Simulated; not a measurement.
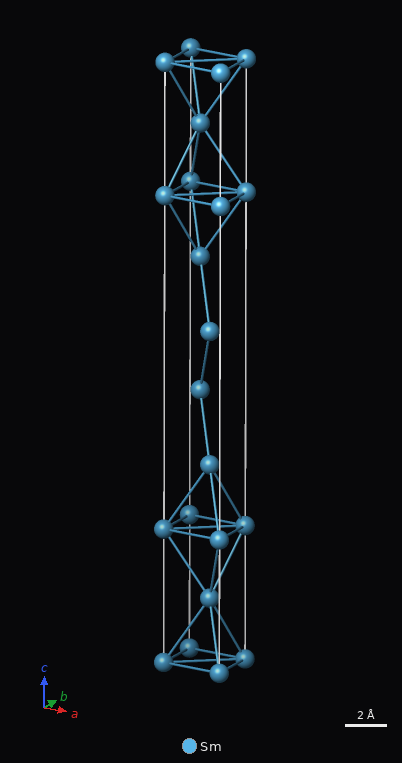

Ball-and-stick drawing of the structure, looking slightly off an axis. Thin lines show the drawn cell (a repeat of the simulation cell), with boundary atoms drawn in all their periodic places.

Cell parameters: a = 4.05 Å, b = 4.07 Å, c = 29.81 Å, α = 89.59°, β = 90.02°, γ = 119.77°.

> How many atoms does the cell contain?

9 (samarium), counting shared atoms by their share.

> Describe the bonded network.

The bonds build a three-dimensional framework.

> What is the undistorted parent?

Strictly the space group is C2/m (No. 12, within 0.01 Å). It is a distorted form of a rhombohedral (trigonal R) structure, space group R-3m (No. 166) within 0.25 Å: α-samarium (9R) type.

It goes back to a structure type known for this element. Earlier steps of the study may have refined or changed the cell and positions. It was run through an electronic-structure code as a DFT input.

The run behind this (3 atoms in its input, 3 SCF iterations) took 19 s of wall time on 4 threads of Intel Xeon 6975P-C (Granite Rapids). The host was shared with other jobs. The program was a development build.
